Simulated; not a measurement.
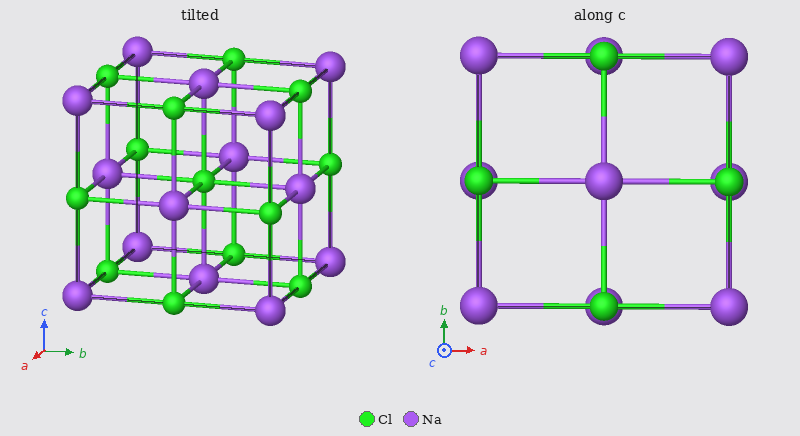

Ball-and-stick drawing of the structure, looking slightly off an axis and along the c axis. Thin lines show the drawn cell (a repeat of the simulation cell), with boundary atoms drawn in all their periodic places.

NaCl, a = 5.605 Å, b = 5.605 Å, c = 5.605 Å, α = 90.00°, β = 90.00°, γ = 90.29°. Strictly the space group is Immm (No. 71, within 0.01 Å). It is a distorted form of a face-centred cubic structure, space group Fm-3m (No. 225) within 0.25 Å: rock salt (NaCl type). Source of the structure: a structure type filled with these elements by a generator (whether the compound takes this form wasn't checked). The cell was then strained or its atoms displaced on purpose. A calculation with the program used it as input.

This one geometry was computed with an electronic-structure code (DFT, plane waves, PAW) at three levels of theory: PBE, HSE06 and r2SCAN. It was relaxed with r2SCAN and then strained.

**How does the band gap change with the level of theory?**

PBE: a gap of 5.17 eV, direct; r2SCAN: a gap of 5.97 eV, direct; HSE06: a gap of 6.55 eV, direct.

**Collect the results in a table.**

| level | cutoff (eV) | k-mesh of the run's cell | gap (eV) | pressure (GPa) |
| --- | --- | --- | --- | --- |
| PBE | 420 | 8×8×8 | 5.17 | 1.3 |
| HSE06 | 420 | 6×6×6 | 6.55 | 0.7 |
| r2SCAN | 500 | 8×8×8 | 5.97 | 0.0 |

Gaps are taken on the k-mesh or band path of each run.

Wall times with 2 atoms in the input: PBE single point, 2.1 s; r2SCAN single point, 4.9 s; HSE06 single point, 56 s. They ran on 2 threads (processor not recorded). This isn't a like-for-like benchmark. The program was a development build.
